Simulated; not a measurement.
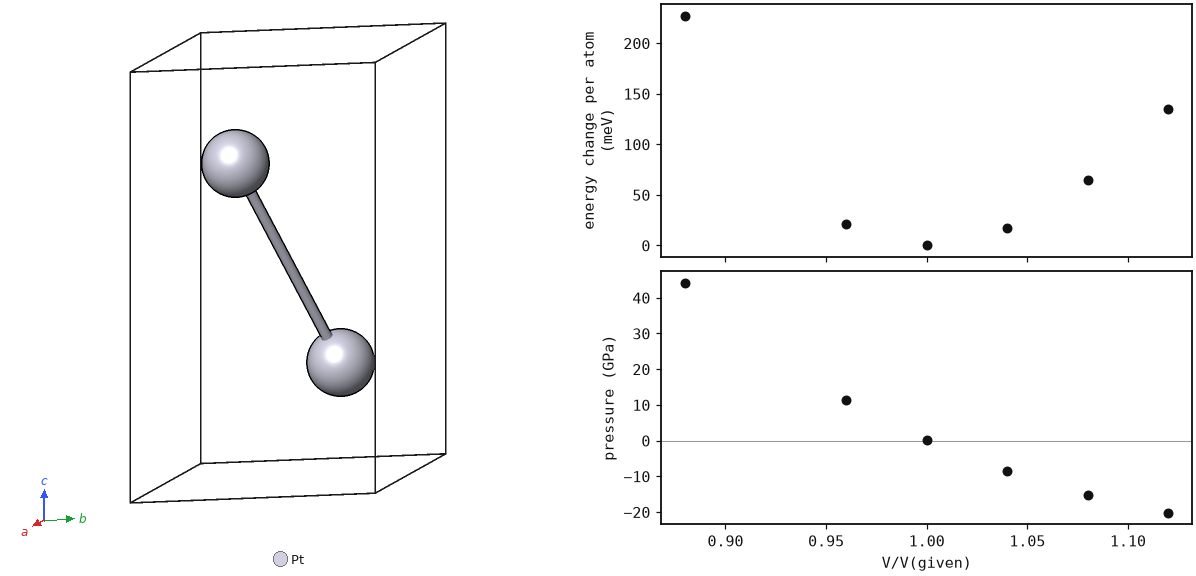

The picture above shows the energy change per atom and pressure against V/V(given) for Pt, space group P6_3/mmc (No. 194). The conventional cell is drawn beside the plot.

The given structure:
```yaml
crystal:
  lattice:
    - [2.75980, 0.00000, 0.00000]
    - [-1.37990, 2.39005, 0.00000]
    - [0.00000, 0.00000, 4.77655]
  atoms:
    - { symbol: Pt, position: [0.33333, 0.66667, 0.25000] }
    - { symbol: Pt, position: [0.66667, 0.33333, 0.75000] }
```

Computed with an electronic-structure code: plane-wave DFT, scalar-relativistic PAW made under PBE with cores redone for the functional, no dispersion; the given relaxed cell is scaled uniformly, energy at zero smearing counts from the unscaled cell, pressure at the given Fermi-Dirac smearing is positive in compression. Level: PBE, spin-polarised. The state reached is without moments.

wave cutoff 420 eV; smearing width 0.05 eV; k mesh 15×15×8.

V(given) is 15.75 Å³/atom.

The point at V/V(given) 0.92 is left out of the plot. What does the calculation give there?

```
V/V(given)  energy change per atom (meV)  pressure (GPa)
      0.92                            92           25.63
```

Caveats: search for a lower magnetic state is off.

Time and hardware: 7 timed runs behind this (PBE equation of state; inputs of 2 atoms) took 8.3 to 13 s of wall time each (median 9.9 s), on 2 threads of Arm Neoverse V1. Launch command: `dft run input.yaml --threads 2 --pin off --max-ram 6144MiB --backend cpu --events-out ev --progress --plain --runs-dir out`. The hosts were shared, and the program was a development build.
